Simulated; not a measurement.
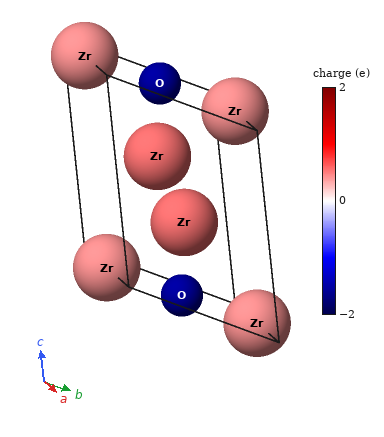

Crystal structure, spheres-only style, seen slightly off an axis. The cell (the run's own, in a reduced setting) is outlined; an atom on or near a face, edge or corner is repeated at each equivalent position. The atoms of this Zr3O cell are coloured by their Bader charge.

Electronic-structure method: unnamed code, DFT PBE, scalar-relativistic, plane waves, PAW. Parameters: a kinetic-energy cutoff of 420 eV, k-points about 0.13 Å⁻¹ apart, Gaussian smearing of 0.1 eV, no spin polarisation.

Give the charges by element.

Answer. Most positive: Zr; most negative: O. Charges: about Zr +0.4 to +0.5 e; O -1.5 e.

The structure comes from a structure type filled with these elements by a generator (whether the compound takes this form wasn't checked). Earlier steps of the study may have refined or changed the cell and positions. The program was used for an electronic-structure calculation on it.

The PBE single point behind this (4 atoms in its input) needed 4.2 min on one thread of Arm Neoverse V2, with a peak memory of 2.2 GiB. The host was shared, so the time is rough. The program was a development build.
